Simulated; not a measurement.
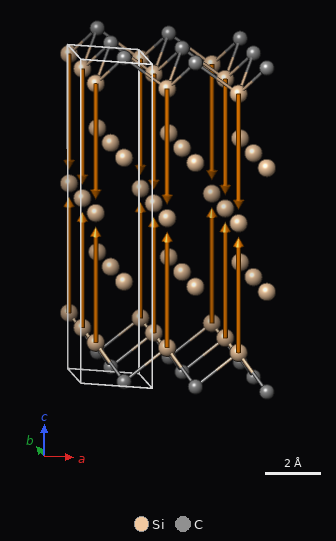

This is a relaxation of crystalline Si5C (a generated structure, set up in P-6m2). The starting structure is drawn; orange arrows show the displacements (the part carried along by the change of the cell is left out), 30 times their true length.

The picture is a ball-and-stick view of the cell of the calculation, repeated 3 × 3 × 1 with one cell outlined, seen slightly off an axis.

Method: DFT PBE, scalar-relativistic, plane waves, PAW. (plane-wave cutoff 420 eV; k-point mesh 18 × 18 × 4; occupations gaussian; smearing width 0.1 eV; no spin polarisation; cell and atoms relaxed; force threshold 0.01 eV/Å; at most 80 steps)

Which element moves most?

Silicon: up to 0.14 Å, against 0.00 Å for carbon.

What did the optimiser do to the structure, and how much energy did it gain?

The energy falls by 35.7 meV per atom in 10 accepted moves (14 points after the start). The largest force component goes from 0.073 to 0.00018 eV/Å. Pressure: 0.14 GPa at the start and 0.00 GPa at the end. The line search rejected the trial steps at points 6, 7 of the run, counted from 0. The SCF was repeated twice at an unchanged geometry on a basis and grid sized afresh for the cell, which shifted the energy by 0.4 meV per atom at most. The largest moves relative to the cell, 0.14 Å, are those of Si atoms. C stays in place. The drawn cell changes as follows: a = b 2.771 → 2.890 Å (+4.3 %), c 12.060 → 10.681 Å (−11.4 %); the volume changes by −3.7 %. Near-neighbour distances that change, for instance: C–Si 2.006 → 2.065 Å, Si–Si 2.421 → 2.433 Å. Among the angles between lasting bonds that change: Si–C–Si 74.2° → 72.2°. The space group stays P-6m2 (No. 187).

Limits of the set-up: without a dispersion correction the spacing of layers or molecules that only dispersion holds together is unreliable.

Cost: the PBE cell relaxation behind this (6 atoms in its input) needed 8.1 min of wall time on one thread of Intel Xeon at 2.5 GHz (Skylake/Cascade Lake), with a peak memory of 0.46 GiB. The command was `dft run input.yaml --threads 1 --pin off --max-ram 2560MiB --backend cpu --events-out ev --progress --plain --runs-dir out`. The host was shared with other jobs. The program was a development build.
